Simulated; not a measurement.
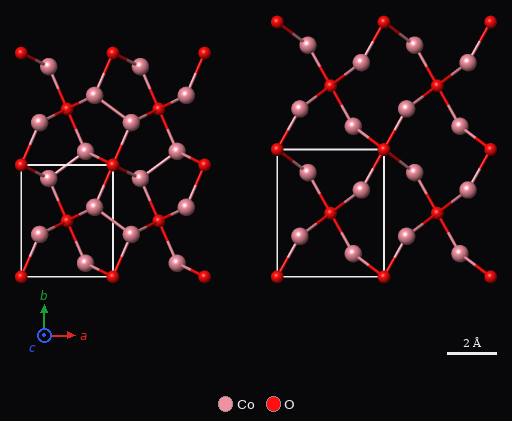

Two geometries of a crystal of Co2O (built on the marcasite_58 type) (coarse preliminary run), drawn at one scale. One is the start of a relaxation, the other its converged end. A ball-and-stick model of the cell of the calculation, repeated 2 × 2 × 1 with one cell outlined, seen along the c axis.

Method: DFT PBE, scalar-relativistic, plane waves, PAW. (plane-wave cutoff 420 eV; k-point mesh 4 × 4 × 6; occupations gaussian; smearing width 0.1 eV; collinear spin; cell and atoms relaxed; force threshold 0.04 eV/Å; at most 70 steps)

Which geometry has the lower energy?

Answer. The right one is the relaxed one. Case: marcasite type (Pnnm, No. 58). Over 12 accepted moves (15 points after the start) the energy falls by 4.650 eV per cell of the calculation. The largest force component goes from 4.2 to 0.0082 eV/Å. Pressure: 77.84 GPa at the start and −0.01 GPa at the end. At 3 points the geometry stayed and the basis and grid were re-selected for the new cell (energy shift of 0.279 eV per cell of the calculation at most each time). The largest moves relative to the cell, 0.32 Å, are those of Co atoms. O stays in place. Cell: a 3.785 → 4.405 Å (+16.4 %), b 4.619 → 5.259 Å (+13.8 %), c 2.884 → 2.662 Å (−7.7 %). Volume +22.3 %. Near-neighbour distances that change, for instance: Co–Co 1.886 → 2.674 Å, Co–O 1.918 → 2.072 Å, Co–O 1.907 → 1.917 Å. Near contacts open: Co–Co (1.89 → 2.67 Å). Among the angles between lasting bonds that change: O–Co–O 97.5° → 79.9°, Co–O–Co 97.5° → 79.9°, Co–O–Co 82.5° → 100.1°. The space group stays Pnnm (No. 58).

Limits of the set-up: the k-point mesh may be coarse for a cell with partly filled bands.

Timing: the PBE cell relaxation behind this (6 atoms in its input) took 1.8 min of wall time on one thread of Intel Xeon 6975P-C (Granite Rapids), with a peak memory of 0.51 GiB. Launch command: `dft run input.yaml --threads 1 --pin off --max-ram 2560MiB --backend cpu --events-out ev --progress --plain --runs-dir out`. The host was shared with other jobs. The program was a development build.
